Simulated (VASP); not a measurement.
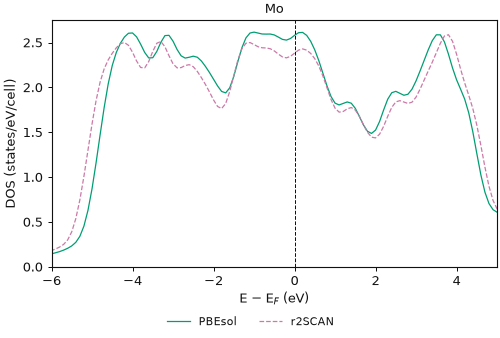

Total densities of states of hcp Mo, space group P6_3/mmc, 2 atoms in the cell (a = 2.732 Å, c = 4.841 Å (hexagonal axes)), by two methods on the same cell. The DOS curves are built from the levels of the k mesh with Gaussians 0.55 eV wide, which also blur the band edges; ripples of that width can come from the mesh. Each is counted from its own Fermi level.

Q: What changes from one method to the other?

A: PBEsol gives a metal with about 2.6 states per eV and cell at the Fermi level and r2SCAN gives a metal with about 2.4 states per eV and cell at the Fermi level.

Settings. PBEsol: VASP PAW PBE potentials, release 64 (Mo_sv), no spin polarisation, no spin-orbit coupling, 18×18×10 k mesh, 700 eV cutoff, Gaussian smearing of 0.1 eV (VASP 6.6.1). r2SCAN: VASP PAW PBE potentials, release 64 (Mo_sv), no spin polarisation, no spin-orbit coupling, 18×18×10 k mesh, 520 eV cutoff, Gaussian smearing of 0.1 eV (VASP).

The cell is at 0 GPa in PBEsol and 6 GPa in r2SCAN. The PAW data sets were made with another functional. This isn't the form of Mo at room conditions, which is bcc.

Wall-clock times with 2 atoms in the input: PBEsol single point, 3.4 min; r2SCAN single point, 16 min. They ran on one MPI rank of AMD EPYC 9R45 (Zen 5). Launch command: `mpirun -np 1 vasp_std > vasp.out`. Each time covers all that its run computed. The hosts were shared with other jobs, which can slow a run.
